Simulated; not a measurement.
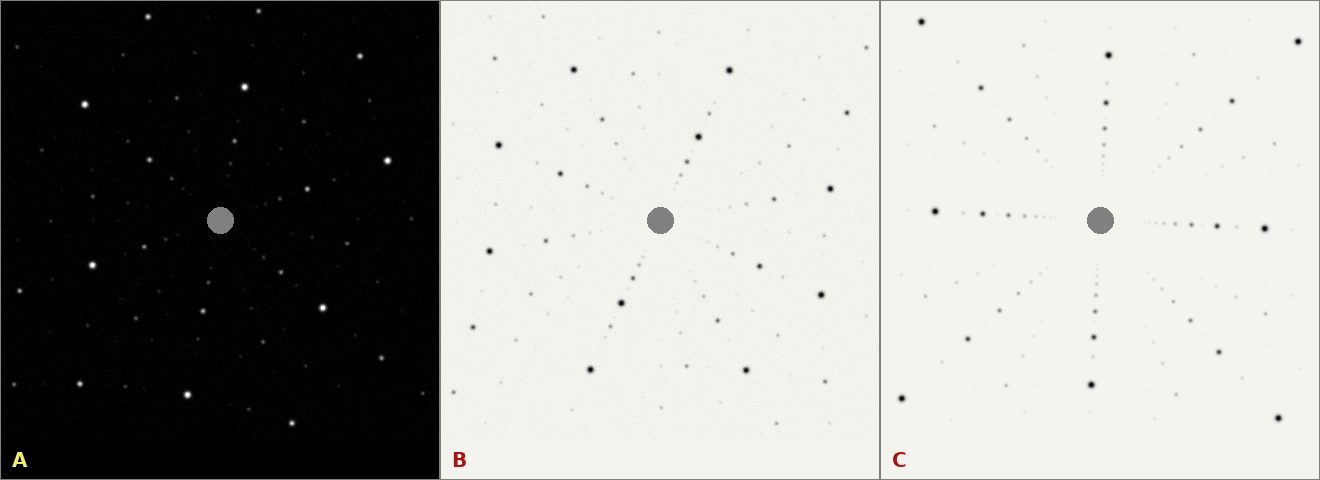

Simulated back-reflection Laue patterns (white X-rays, 0.45 to 2.2 Å, flat plate covering ±45° about the beam, kinematic intensities, seen from the source). Crystal: Ru, space group Pm-3m (No. 221), a = 2.481 Å. Structure: the input geometry of an electronic-structure calculation (not necessarily at equilibrium); the starting structure was generated, so it need not be a known form of this composition.

| atom | site | symmetry | x | y | z |
| --- | --- | --- | --- | --- | --- |
| Ru | 1a | m-3m | 0.0000 | 0.0000 | 0.0000 |

The directions [001], [110], [111] point towards the source, in some order. Which is which?

Answer. A: [111], symmetry 3m (a threefold axis with three mirror lines). B: [110], symmetry 2mm (a twofold axis with two mirror lines). C: [001], symmetry 4mm (a fourfold axis with mirror lines). The Laue class is m-3m.

Cost: the run behind this took 2.3 s of wall time on 2 threads of Arm Neoverse V1. The host was shared, so the time is rough. The program was a development build.
